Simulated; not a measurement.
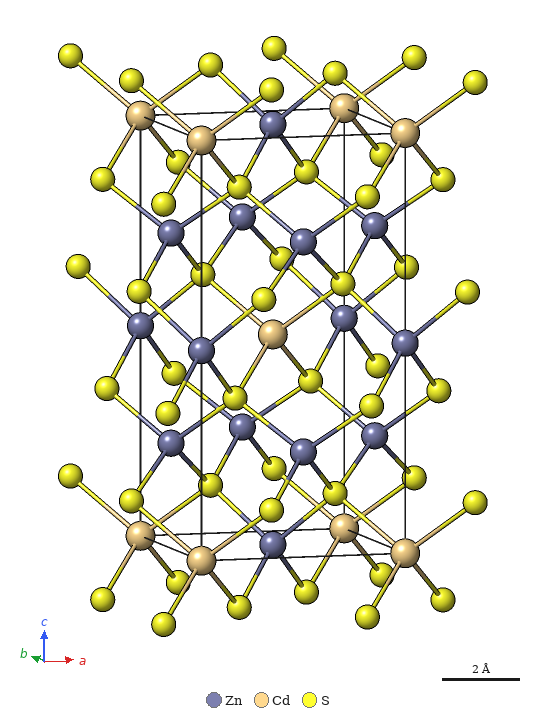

Drawn in the ball-and-stick manner and seen slightly off an axis. The wireframe shows the conventional unit cell. The bonded neighbours beyond the faces are included.

Zn3CdS4, space group I-42m (No. 121), a = 5.568 Å, b = 5.568 Å, c = 11.088 Å, α = 90.00°, β = 90.00°, γ = 90.00°. The structure comes from a structure type filled with these elements by a generator (whether the compound takes this form wasn't checked). Earlier steps of the study may have refined or changed the cell and positions. The program was used for an electronic-structure calculation on it.

This one geometry was computed with an electronic-structure code (DFT, plane waves, PAW) at three levels of theory: PBE, PBEsol and r2SCAN.

Q: Which level gives the highest pressure at this volume, and what does that say about its equilibrium volume?

A: Highest: PBE (0.0 GPa), which points to the largest equilibrium volume. Lowest, with the smallest volume: PBEsol (-3.3 GPa). Levels within 0.5 GPa of each other can't be told apart.

Q: How does the band gap change with the level of theory?

A: PBEsol: a gap of 1.55 eV, direct; PBE: a gap of 1.68 eV, direct; r2SCAN: a gap of 2.19 eV, direct.

Q: Collect the results in a table.

A:
| level | cutoff (eV) | k-mesh of the run's cell | gap (eV) | pressure (GPa) |
| --- | --- | --- | --- | --- |
| PBE | 420 | 8×8×8 | 1.68 | 0.0 |
| PBEsol | 420 | 8×8×8 | 1.55 | -3.3 |
| r2SCAN | 500 | 8×8×8 | 2.19 | -2.0 |

Gaps are taken on the k-mesh, the band path or extra points of each run.

Wall times with 8 atoms in the input: PBEsol single point, 5.3 min; PBE single point, 7.7 min; r2SCAN single point, 7.9 min. They ran on one thread of Intel Xeon at 2.7 GHz. Launch command: `dft run input.yaml --threads 1 --pin off --max-ram 2560MiB --backend cpu --events-out ev --progress --plain --runs-dir out`. The times give a sense of scale, and aren't a controlled comparison. The hosts were shared with other jobs. The program was a development build.
